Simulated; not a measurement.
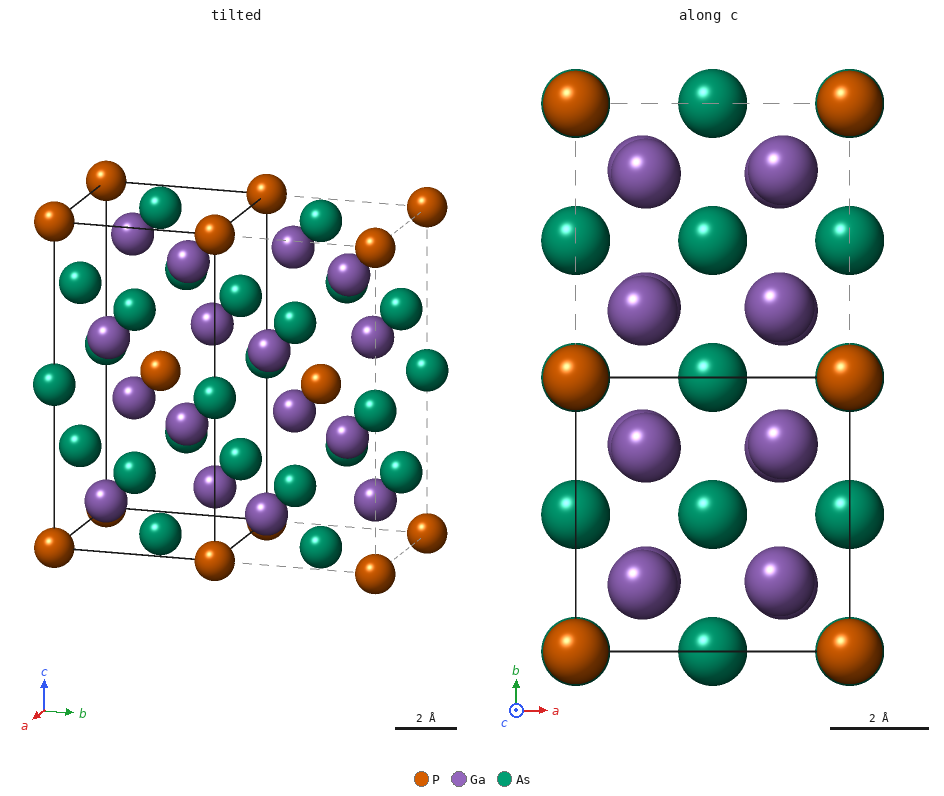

View slightly off an axis and along the c axis, drawn as a spheres-only model. The solid frame is a single conventional unit cell within a 1×2×1 block.

Ga4As3P, space group I-42m (No. 121), a = 5.61 Å, b = 5.61 Å, c = 11.22 Å, α = 90.00°, β = 90.00°, γ = 90.00°.

Calculation details: unnamed code, difference of finished runs, DFT, PBE, plane waves, PAW; a kinetic-energy cutoff of 420 eV.

Is it conducting or gapped at this level?

Answer. A semiconductor at this level, with a gap of 0.79 eV.

It goes back to a structure type filled with these elements by a generator (whether the compound takes this form wasn't checked). Earlier steps of the study may have refined or changed the cell and positions. It was run through an electronic-structure code as a DFT input.
